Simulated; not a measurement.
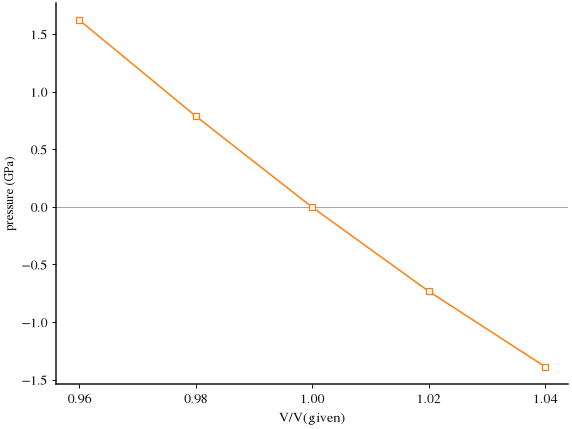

The picture above shows the pressure against V/V(given) for Zr, space group Fd-3m (No. 227).

Cell as given: a = 4.439 Å, b = 4.439 Å, c = 4.439 Å, α = 60.00°, β = 60.00°, γ = 60.00°; 2 atoms.

Calculation: periodic Kohn-Sham DFT of a crystal at fixed atoms, scaled to the stated factor times the given cell; pressure positive in compression. Level: PBE.

method frozen-core PAW; relativity scalar; k mesh 10×10×10; occupations Fermi–Dirac; smearing width 0.05 eV; wave cutoff 420 eV; PAW set soft_2.

V(given) is 30.92 Å³/atom.

### What does the pressure do across the range?

It falls from 1.620 GPa at V/V(given) 0.96 to −1.388 GPa at 1.04, and changes sign near 1.00.

### What does the calculation give for the volume at zero pressure from a fit of the pressures?

30.9 Å³/atom.

The computed values:

```csv
V/V(given),pressure (GPa)
0.96,1.620
0.98,0.787
1.00,-0.004
1.02,-0.733
1.04,-1.388
```

Time and hardware: 5 timed runs behind this (inputs of 2 atoms) took 5.1 to 33 s of wall time each (median 6 s), on one thread (processor not recorded). The program was a development build.
